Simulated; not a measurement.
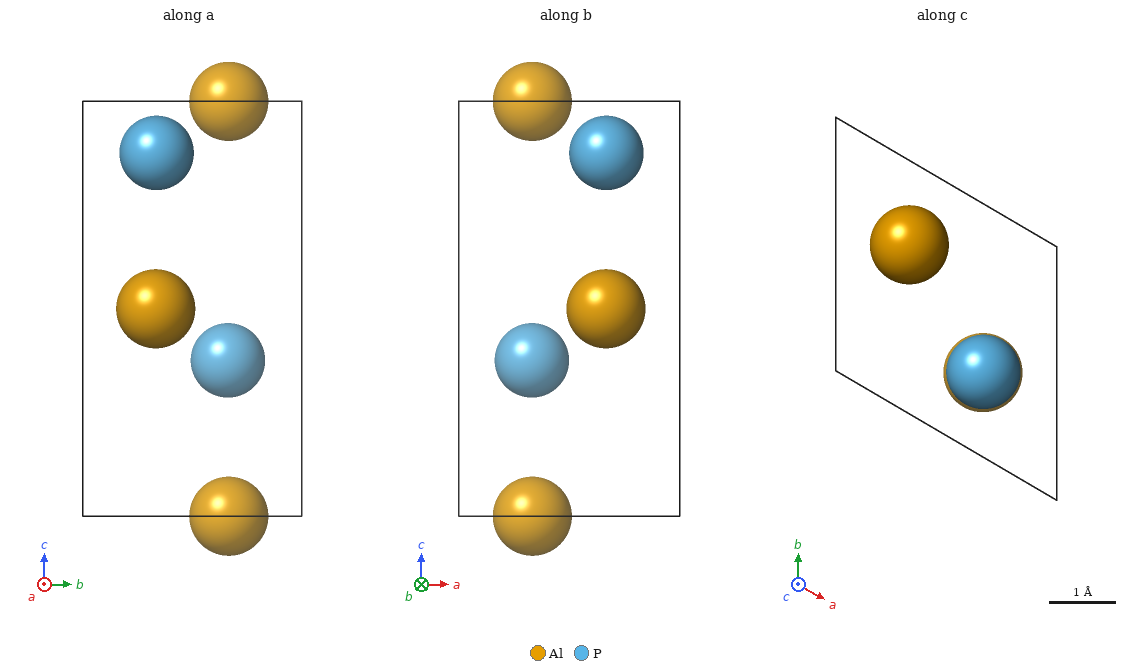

Spheres-only representation of a periodic structure, projected along the a axis, along the b axis and along the c axis. The wireframe shows the unit cell.

Lattice parameters: a = 3.9246 Å, b = 3.8811 Å, c = 6.3521 Å, α = 90.000°, β = 90.000°, γ = 120.371°.

Question: Transcribe the picture into a CIF in P1 with every atom of the cell, with free fractional coordinates to two decimals.

Answer:
```cif
data_structure
_symmetry_space_group_name_H-M 'P 1'
_symmetry_Int_Tables_number 1
_cell_length_a 3.9246
_cell_length_b 3.8811
_cell_length_c 6.3521
_cell_angle_alpha 90.000
_cell_angle_beta 90.000
_cell_angle_gamma 120.371
_cell_volume 83.48
loop_
_atom_site_label
_atom_site_type_symbol
_atom_site_fract_x
_atom_site_fract_y
_atom_site_fract_z
_atom_site_occupancy
Al1 Al 0.33 0.67 0.00 1
Al2 Al 0.67 0.33 0.50 1
P1 P 0.33 0.66 0.38 1
P2 P 0.67 0.34 0.88 1
```

The structure was taken from a structure type filled with these elements by a generator (whether the compound takes this form wasn't checked). The cell was then strained or its atoms displaced on purpose. The program was used for an electronic-structure calculation on it.

Run time: the r2SCAN single point behind this (4 atoms in its input) needed 13 s of wall time on 4 threads of Intel Xeon at 2.7 GHz, with a peak memory of 0.62 GiB. The command was `dft run input.yaml --threads 4 --pin off --max-ram 4608MiB --backend cpu --events-out ev --progress --plain --runs-dir out`. The host was shared, and the program was a development build.
